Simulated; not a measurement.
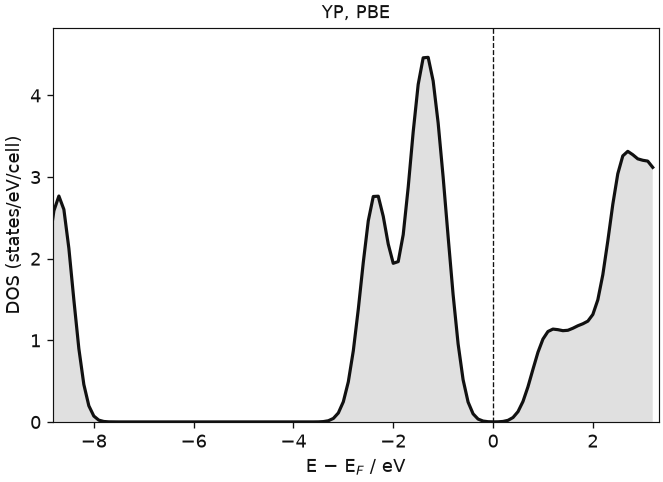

Density of states. Energies are counted from the Fermi level. The DOS curve is built from the levels of the k mesh with Gaussians 0.55 eV wide, which also blur the band edges; ripples of that width can come from the mesh.

This input was run:

```
crystal:
  lattice:
    - [0.0, 3.144895473, 3.144895473]
    - [3.144895473, 0.0, 3.144895473]
    - [3.144895473, 3.144895473, 0.0]
  atoms:
    - { symbol: "Y", position: [0.0, 0.0, 0.0] }
    - { symbol: P, position: [0.25, 0.25, 0.25] }
kpoints:
  mp_grid: { grid: [8, 8, 8] }
  band_path:
    path:
      - [[0.0, 0.0, 0.0], [-0.5, -0.5, 0.0], [-0.375, -0.375, 0.25]]
      - [[-0.375, -1.679649352662e-17, 0.375], [0.0, 0.0, 0.0], [1.488024890651e-17, 1.488024890651e-17, 0.5], [-0.5, -0.25, 0.25], [-0.5, -0.5, 0.0]]
    npoints: 10
hamiltonian:
  xc: pbe
scf:
  occupations: { method: fermi_dirac, width: 0.02 }
  n_extra_bands: 4
output:
  forces: true
  stress: true
  eigenvalues: true
```

System: zincblende YP, space group F-43m (No. 216), 2 atoms in the primitive cell, relaxed with r2SCAN.

Method: PBE, built-in PAW set, no spin polarisation, no spin-orbit coupling, 8×8×8 k mesh, 420 eV cutoff, Fermi-Dirac smearing of 0.02 eV.

**Is there a gap at the Fermi level, and how wide?**

There is a gap; over the k points computed it is 1.64 eV (direct to within 0.02 eV).

**Where is the tallest peak of the filled states in the window?**

Within the window shown, the tallest peak of the filled states lies 0.5 eV under the valence-band top, at about 4.5 states per eV and cell.

LDA, GGA and most meta-GGA functionals understate gaps. The usual form of YP is rocksalt.

Timing: the PBE band structure behind this (2 atoms in its input) took 3.1 s on 2 threads of Arm Neoverse V1. The command was `dft run input.yaml --threads 2 --pin off --max-ram 2211MiB --backend cpu --events-out ev --progress --plain --runs-dir out`. The host was shared, and the program was a development build.
